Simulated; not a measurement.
Given this structure:

```cif
data_structure
_symmetry_space_group_name_H-M 'P 1'
_symmetry_Int_Tables_number 1
_cell_length_a 4.9081
_cell_length_b 4.9081
_cell_length_c 4.9081
_cell_angle_alpha 90.000
_cell_angle_beta 90.000
_cell_angle_gamma 90.000
_cell_volume 118.24
loop_
_atom_site_label
_atom_site_type_symbol
_atom_site_fract_x
_atom_site_fract_y
_atom_site_fract_z
_atom_site_occupancy
Ir1 Ir 0.50000 0.50000 0.50000 1
Ir2 Ir 0.00000 0.00000 0.00000 1
Ir3 Ir 0.25000 0.00000 0.50000 1
Ir4 Ir 0.50000 0.25000 0.00000 1
Ir5 Ir 0.50000 0.75000 0.00000 1
Ir6 Ir 0.75000 0.00000 0.50000 1
Ir7 Ir 0.00000 0.50000 0.75000 1
Ir8 Ir 0.00000 0.50000 0.25000 1
```

### Describe what this structure looks like.

The element is iridium. The symmetry is that of Pm-3n (No. 223), on a primitive cubic lattice. Prototype: β-tungsten (A15) type. The cell holds eight atoms. With all contacts inside bonding distance counted, the coordination numbers are Ir 6 to 12 (mean 7.5). Some metal-metal contacts may not be counted.

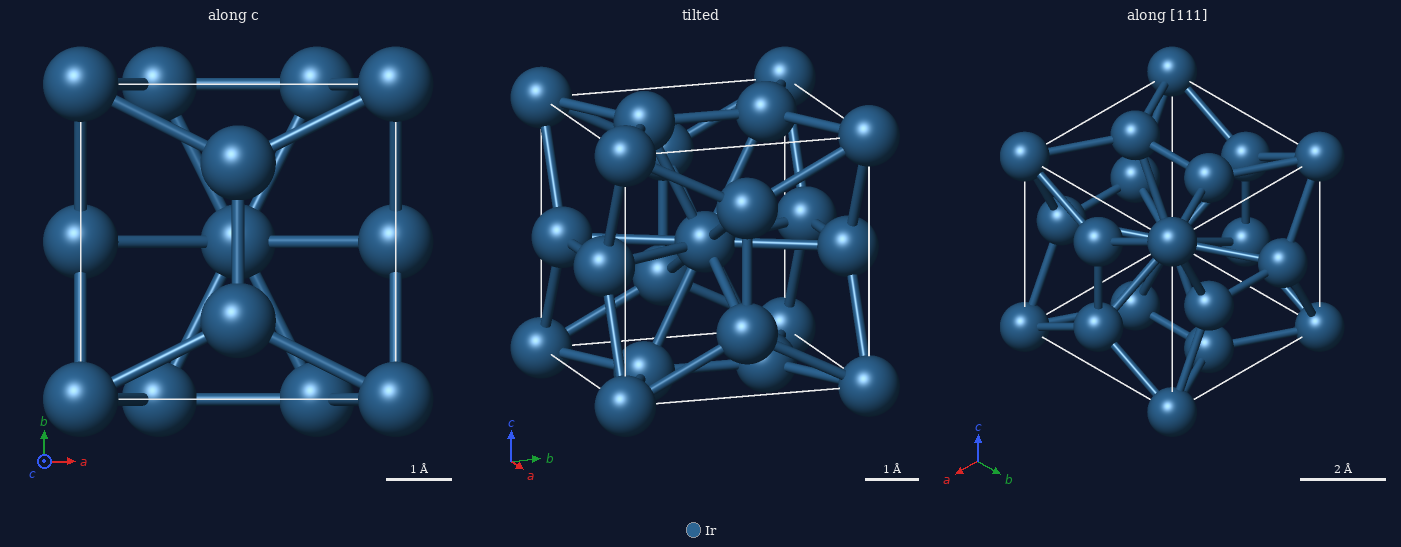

The image is a ball-and-stick drawing of a crystal, viewed along the c axis, slightly off an axis and along [111]. The frame is the conventional unit cell; atoms at its boundary are shown with their periodic copies.

Provenance: a textbook structure type filled with this element (whether it is the usual form wasn't checked). It is drawn as it came out of a relaxation with DFT r2SCAN, scalar-relativistic, plane waves, PAW.

Cost: the r2SCAN cell relaxation behind this (8 atoms in its input) needed 2.5 min of wall time on one thread (processor not recorded). The program was a development build.
